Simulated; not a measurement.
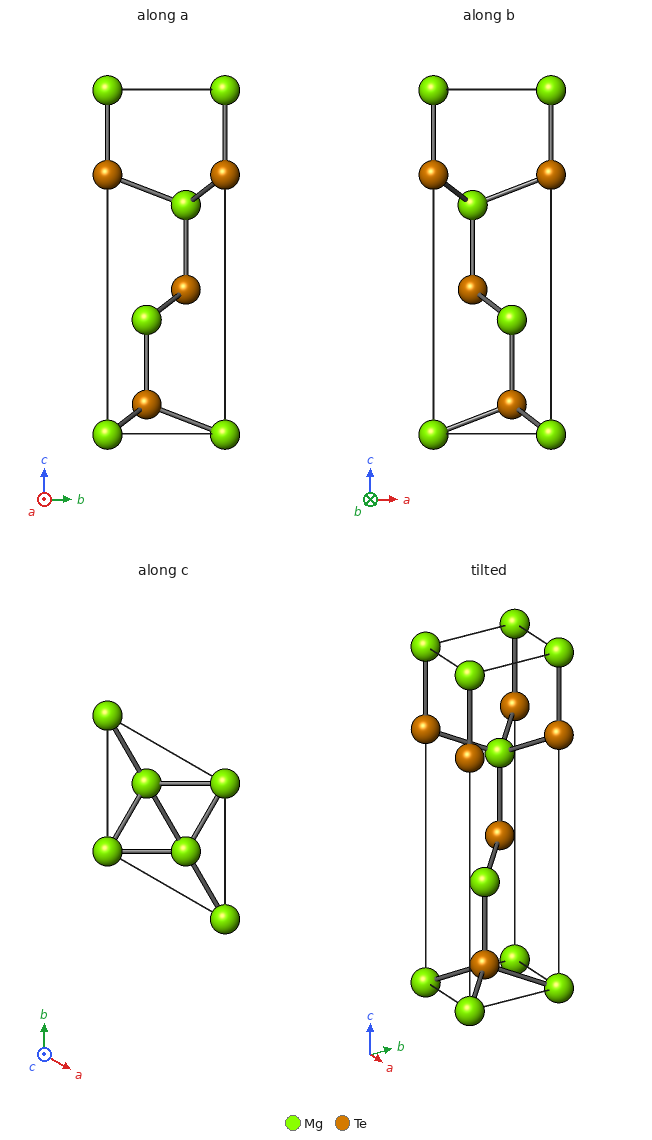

A ball-and-stick rendering, viewed along the a axis, along the b axis, along the c axis and slightly off an axis. One conventional unit cell is framed, with atoms on its boundary repeated.

Lattice parameters: a = 4.481 Å, b = 4.481 Å, c = 11.371 Å, α = 90.00°, β = 90.00°, γ = 120.00°. Put a along x and b in the xy plane.

Q: Express the structure as a POSCAR file, with free fractional coordinates to two decimals.

A:
```
Mg Te
1.0
     4.481    0.000    0.000
    -2.240    3.881    0.000
     0.000    0.000   11.371
Mg Te
3 3
Direct
  0.6667 0.3333 0.33
  0.3333 0.6667 0.66
  0.00 0.00 0.00
  0.6667 0.3333 0.09
  0.3333 0.6667 0.42
  0.00 0.00 0.75
```

The structure was taken from a structure type filled with these elements by a generator (whether the compound takes this form wasn't checked). The cell was then strained or its atoms displaced on purpose. A calculation with the program used it as input.

The run behind this (2 atoms in its input) took 55 s (wall time) on 2 threads of AMD EPYC 7R13 (Zen 3), with a peak memory of 1.3 GiB. The host was shared, and the program was a development build.
